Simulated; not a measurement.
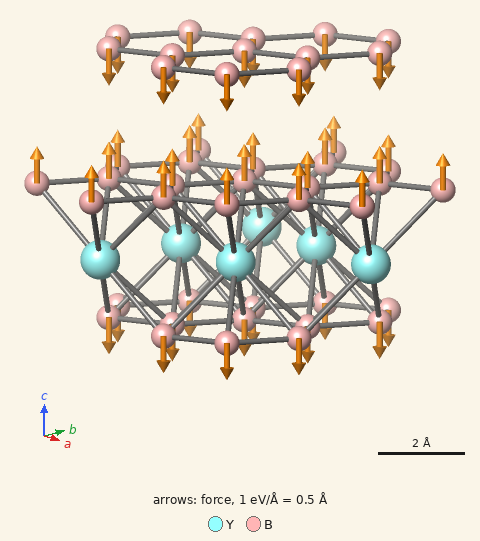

Starting geometry of crystalline YB4 (a generated structure, set up in P6/mmm) (coarse preliminary run) with the computed forces as orange arrows. The picture is a ball-and-stick view of the atoms within 5.0 Å of the atom that moves most (axes of the cell of the calculation), seen slightly off an axis.

Method: DFT PBE+D3(BJ), scalar-relativistic, plane waves, PAW.

Input file:
```yaml
crystal:
  lattice:
    - [3.17622951, 0.0, 0.0]
    - [-1.58811475, 2.75069544, 0.0]
    - [0.0, 0.0, 6.33868852]
  atoms:
    - { symbol: "Y", position: [0.0, 0.0, 0.0] }
    - { symbol: B, position: [0.33333333, 0.66666667, 0.74137485] }
    - { symbol: B, position: [0.66666667, 0.33333333, 0.74137485] }
    - { symbol: B, position: [0.33333333, 0.66666667, 0.25862515] }
    - { symbol: B, position: [0.66666667, 0.33333333, 0.25862515] }
basis:
  ecutwfc: 420
kpoints:
  mp_grid: { grid: [6, 6, 4] }
hamiltonian:
  xc: pbe
  dispersion: d3bj
scf:
  occupations: { method: gaussian, width: 0.1 }
  lower_state_search: "off"
output:
  forces: true
  stress: true
  eigenvalues: true
relax:
  adjacent_minimum: "off"
  f_tol: 0.04
  max_steps: 70
  cell: { stress_tol: 0.4 }
```

Launched with:
```bash
dft run input.yaml --threads 1 --pin off --max-ram 2048MiB --backend cpu --events-out ev --progress --plain --runs-dir out
```

### What follows when this structure is relaxed?

It isn't relaxed: the largest force vector, on B atoms, is 1.75 eV/Å. The atoms end up moving mostly along the starting forces (cosine between the two patterns 1.00). The energy falls by 2.622 eV per cell of the calculation in 6 accepted moves (7 points after the start). Largest force component: 1.7 eV/Å at the start, 0.0089 eV/Å at the end. Pressure: 10.42 GPa at the start and 0.02 GPa at the end. The SCF was repeated once at an unchanged geometry on a basis and grid sized afresh for the cell, which shifted the energy by 3.8 meV per cell of the calculation at most. The largest moves relative to the cell, 0.44 Å, are those of B2, B3, B4 and B5. B5 goes along +c. Y stays in place. The drawn cell changes as follows: a = b 3.176 → 3.140 Å (−1.2 %), c 6.339 → 5.721 Å (−9.8 %); the volume changes by −11.8 %. Among the contacts that change: B2–B4 3.060 → 1.881 Å, Y1–B2 2.460 → 2.640 Å, Y1–Y1 3.176 → 3.140 Å, B2–B3 1.834 → 1.813 Å. Bond angles that change, for instance: Y1–B4–Y1 80.4° → 73.0°, Y1–B4–B5 138.2° → 133.4°. The space group stays P6/mmm (No. 191).

Cost: the PBE+D3(BJ) cell relaxation behind this (5 atoms in its input) took 9.2 s on one thread of Intel Xeon Platinum 8488C (Sapphire Rapids), with a peak memory of 0.39 GiB. The host was shared, so the time is rough. The program was a development build.
